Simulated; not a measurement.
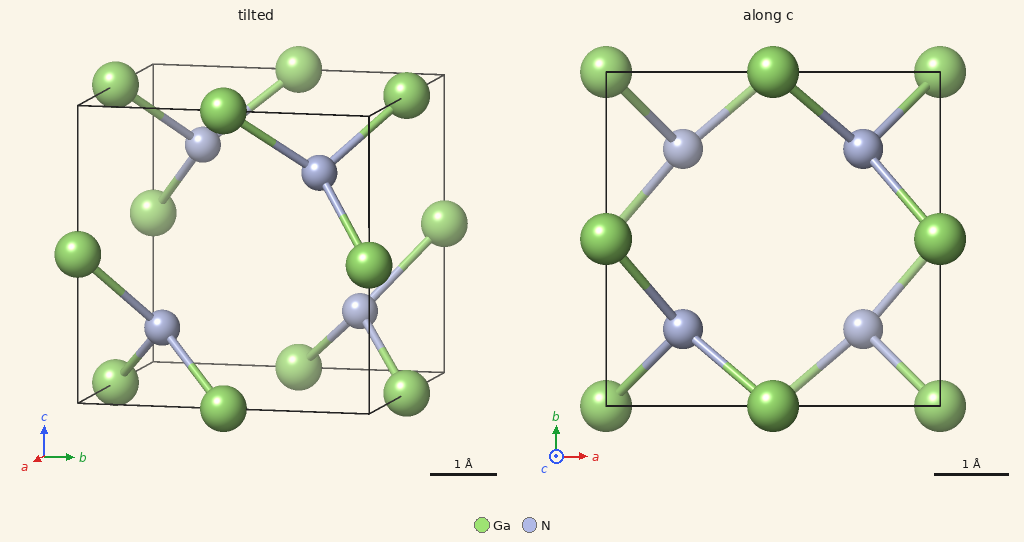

The image is a ball-and-stick drawing of a crystal, viewed slightly off an axis and along the c axis. The frame is the conventional unit cell; atoms at its boundary are shown with their periodic copies. Cell: a = 4.57 Å, b = 4.57 Å, c = 4.57 Å, α = 90.00°, β = 90.00°, γ = 90.00°.

Source of the structure: a structure type filled with these elements by a generator (whether the compound takes this form wasn't checked). Earlier steps of the study may have refined or changed the cell and positions. It went into a calculation with the program.

Describe the crystal.

Answer. The formula is Ga$_{3}$N$_{4}$. The lattice is primitive cubic and the space group P-43m (No. 215). The cell has 7 atoms, namely 3 Ga, 4 N. About every Ga there are four N in a distorted tetrahedral arrangement at about 1.9 Å. The neighbours of N are three Ga at about 1.9 Å. The bonds build a three-dimensional framework.

Electronic-structure method: DFT PBE, scalar-relativistic, plane waves, PAW. Parameters: plane-wave cutoff 420 eV, 8×8×8 k-mesh, Gaussian smearing of 0.1 eV, no spin polarisation.

What does the calculation say: metal or gapped?

Answer. No gap: in this calculation bands cross the Fermi level.

How charged are the atoms, by the Bader scheme?

Answer. Ga +1.58 e; N -1.19 e.

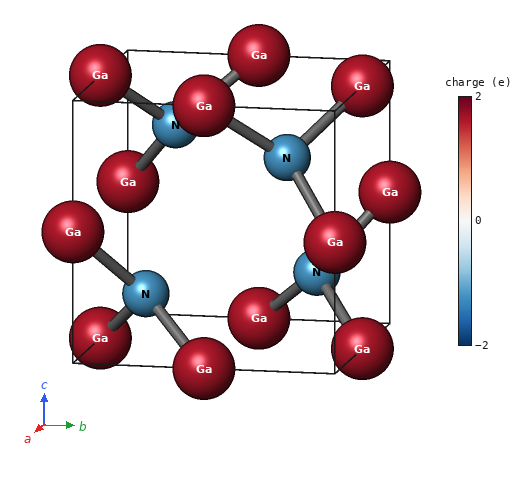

The atoms coloured by those charges. The run's cell of 7 atoms is drawn.

Are forces and stress small enough to call this relaxed?

Answer. Yes. All forces vanish to within 0.01 eV/Å. The pressure is 0.0 GPa, close to zero.

Timing: the PBE single point behind this (7 atoms in its input) took 89 s (wall time) on one thread of Intel Xeon Platinum 8559C (Emerald Rapids), with a peak memory of 0.62 GiB. The command was `dft run input.yaml --threads 1 --pin off --max-ram 2048MiB --backend cpu --events-out ev --progress --plain --runs-dir out`. The host was shared with other jobs. The program was a development build.
